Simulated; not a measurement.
System: SrBr₂, space group R-3m (No. 166), 3 atoms in the primitive cell, relaxed with r2SCAN+rVV10; a = 5.196 Å, b = 5.196 Å, c = 5.196 Å, α = 60.02°, β = 60.02°, γ = 60.02°. Starting point: PBE, built-in PAW set, no spin polarisation, no spin-orbit coupling, 4×4×4 k mesh, 420 eV cutoff, fixed occupations. Many-body step: G0W0 with empty bands 161, screening cutoff 80 eV and frequency treatment contour deformation.

In PBE the smallest gap over these k points is 4.26 eV, with direct gaps of 4.49 eV at F, 4.69 eV at Γ and 5.50 eV at B.

What does G0W0 give?

Answer. Over the k points that were corrected, the smallest gap goes from 4.26 eV in PBE (F to Γ) to 6.01 eV in G0W0 (F to Γ), a change of +1.75 eV (+41 %). Counted from the valence top, the lowest empty level moves by +1.91 eV at F, +1.75 eV at Γ and +2.05 eV at B; over the 8 points that were corrected the shifts run from +1.75 to +2.33 eV: a spread of 0.58 eV on a mean of 2.02 eV, so one scissor shift doesn't describe this level. The top filled level also moves against the valence top, by −0.17 eV at Z. The quasiparticle weight (renormalisation factor) lies between 0.79 and 0.85 for the top filled and first empty levels.

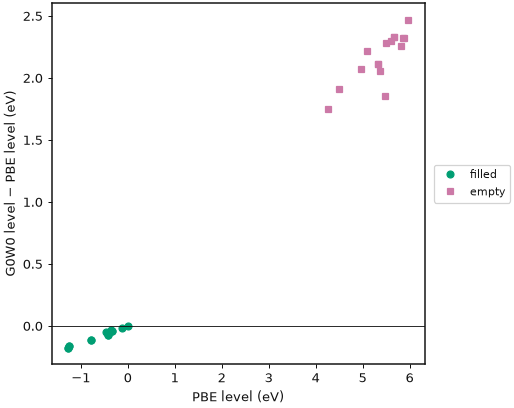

Change of each level from PBE to G0W0 against its PBE energy, both sets counted from their own valence top.

| k point | PBE direct gap (eV) | G0W0 direct gap (eV) |
| --- | --- | --- |
| F | 4.49 | 6.40 |
| Γ | 4.69 | 6.51 |
| B | 5.50 | 7.57 |

Spin-orbit coupling is left out, which matters for Br. The cell was built by a generator and needn't be a form met in nature. Bands, cutoffs and mesh are finite, so these values aren't at the basis limit.

Cost: the run behind this (3 atoms in its input) took 39 s of wall time on 2 threads of Arm Neoverse V1, with a peak memory of 0.44 GiB. Launch command: `dft run input.yaml --threads 2 --pin off --max-ram 3686MiB --backend cpu --events-out ev --progress --plain --runs-dir out`. The host was shared, so the time is rough. The program was a development build.
